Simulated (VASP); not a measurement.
**A series of single points on LiH**

System: LiH (Pm-3m, 2 atoms in the cell).
Method: Kohn-Sham DFT of a periodic cell, PBE, VASP PAW PBE potentials, recommended, no spin polarisation (VASP 6.6.1).

The 7 runs differ only in the geometry, by an even scaling of the cell at fixed fractional positions. The structure was built on a prototype by a generator; it need not be a known phase.

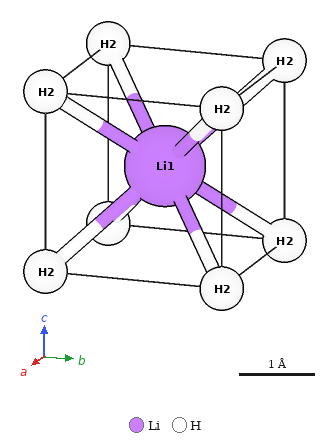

Figure 1. The structure of run 4 (ball-and-stick view of the cell of the calculation, seen slightly off an axis; atoms are numbered from 1 in the order of the input).

**INCAR of run 4**
```
SYSTEM = LiH
PREC = Accurate
ENCUT = 520
EDIFF = 1E-7
ISMEAR = -1
SIGMA = 0.05
LREAL = .FALSE.
LASPH = .TRUE.
NELM = 100
ALGO = Normal
ISIF = 2
LWAVE = .FALSE.
LCHARG = .FALSE.
GGA = PE
NBANDS = 9
```

**KPOINTS of run 4**
```
regular mesh
0
G
  11 11 11
  0 0 0
```

**POSCAR of run 4**
```
LiH
1.0
    2.5069900000      0.0000000000      0.0000000000
    0.0000000000      2.5069900000      0.0000000000
    0.0000000000      0.0000000000      2.5069900000
Li H
1 1
Direct
    0.5000000000      0.5000000000      0.5000000000
    0.0000000000      0.0000000000      0.0000000000
```

Command:
```bash
cat potpaw_PBE.64/Li_sv/POTCAR potpaw_PBE.64/H/POTCAR > POTCAR
mpirun -np 1 vasp_std > vasp.out
```

Lattice vectors (Å) and fractional positions of run 4:
```
   2.506990    0.000000    0.000000
   0.000000    2.506990    0.000000
   0.000000    0.000000    2.506990
Li  0.500000  0.500000  0.500000
H   0.000000  0.000000  0.000000
```

Run 5 has the same physical settings and fractional positions; its lattice vectors (Å) are:
```
   2.523593    0.000000    0.000000
   0.000000    2.523593    0.000000
   0.000000    0.000000    2.523593
```

**Results, with one run withheld**

| run | volume per atom (Å³) | free energy per atom, from the lowest run given (meV) | pressure (GPa) | gap on the mesh (eV) |
| --- | --- | --- | --- | --- |
| 1 | 7.406 | 3.56 | 2.23 | 1.17 |
| 2 | 7.563 | 1.55 | 1.35 | 1.17 |
| 3 | 7.721 | 0.41 | 0.55 | 1.17 |
| 4 | 7.878 | 0.00 | −0.18 | 1.16 |
| 5 | 8.036 | ? | ? | ? |
| 6 | 8.193 | 1.26 | −1.48 | 1.16 |
| 7 | 8.351 | 2.78 | −2.04 | 1.16 |

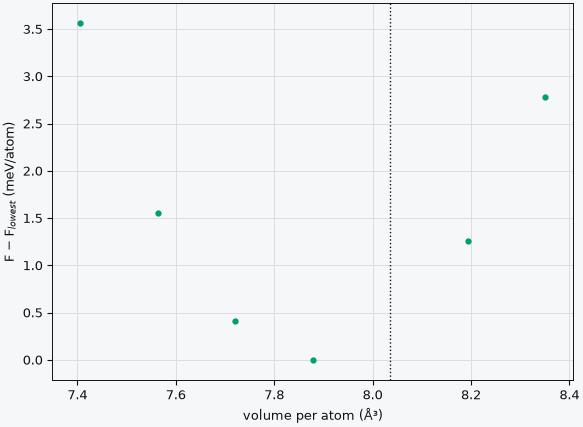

Figure 2. Free energy per atom of the runs given; the dotted line marks run 5.

What should run 5 give?

A cubic polynomial in V^(−2/3) (the Birch–Murnaghan form), fitted to the 6 runs given, misses them by at most 0.01 meV per atom. With x = V^(−2/3) − 0.25338 Å⁻², it reads F = 0.035699 + 58.427 x + 30706 x² − 9652.4 x³ (meV per atom). At run 5 it gives 0.32 meV per atom, and the run itself gives 0.30. The slope of the fit gives a pressure −dF/dV of −0.65 GPa there, and the run prints −0.86 GPa. The two needn't agree exactly: the fit is approximate, and the printed stress carries an error of its own. The fit has its minimum at 7.885 Å³ per atom, where V d²F/dV² gives 35.4 GPa: the bulk modulus at this level, since symmetry fixes the shape and the positions.

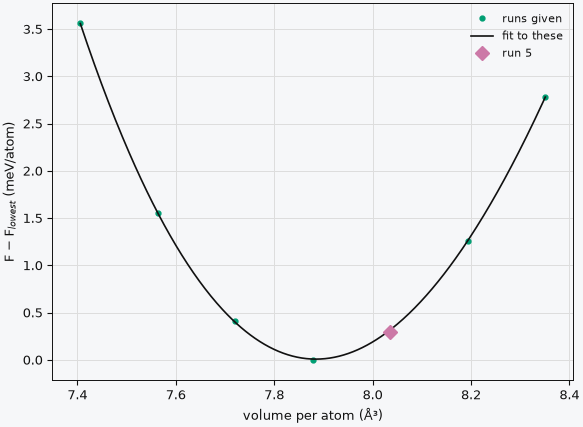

Figure 3. The fit and the withheld run.

**OSZICAR and lines of OUTCAR (run 5)**
```
N       E                     dE             d eps       ncg     rms          rms(c)
DAV:   1     0.278752411074E+01    0.27875E+01   -0.17087E+03  1024   0.387E+02
DAV:   2    -0.571584834981E+01   -0.85034E+01   -0.84588E+01  1472   0.662E+01
DAV:   3    -0.591376714105E+01   -0.19792E+00   -0.19757E+00  1168   0.102E+01
DAV:   4    -0.592269152873E+01   -0.89244E-02   -0.88997E-02  1322   0.106E+00
DAV:   5    -0.592274145934E+01   -0.49931E-04   -0.49930E-04  1136   0.769E-02    0.280E+00
DAV:   6    -0.572679171963E+01    0.19595E+00   -0.16528E-01  1141   0.121E+00    0.139E+00
DAV:   7    -0.565838475455E+01    0.68407E-01   -0.21384E-01  1159   0.152E+00    0.225E-01
DAV:   8    -0.565959317327E+01   -0.12084E-02   -0.45737E-03  1216   0.446E-01    0.547E-02
DAV:   9    -0.565951534512E+01    0.77828E-04   -0.31600E-04  1290   0.586E-02    0.722E-03
DAV:  10    -0.565951503585E+01    0.30927E-06   -0.82632E-06  1123   0.211E-02    0.287E-03
DAV:  11    -0.565951508799E+01   -0.52134E-07   -0.16456E-07  1359   0.291E-03
   1 F= -.56595151E+01 E0= -.56595150E+01  d E =-.198852E-06
[... from OUTCAR:]
  free energy    TOTEN  =        -5.65951509 eV
  energy without entropy =       -5.65951489  energy(sigma->0) =       -5.65951499
 E-fermi :   3.6538     XC(G=0):  -8.5752     alpha+bet :-11.0252
  free  energy   TOTEN  =        -5.6595150880 eV
  energy  without entropy=       -5.6595148891  energy(sigma->0) =       -5.65951499
```

Wall time of the runs with 2 atoms in the input: PBE equation of state (5 runs), 5.1 to 6.5 s each; PBE single point, 6.4 s. They ran on one MPI rank of Intel Xeon Platinum 8259CL (Skylake/Cascade Lake). The times give a sense of scale, and aren't a controlled comparison. The hosts were shared, so the times are rough.
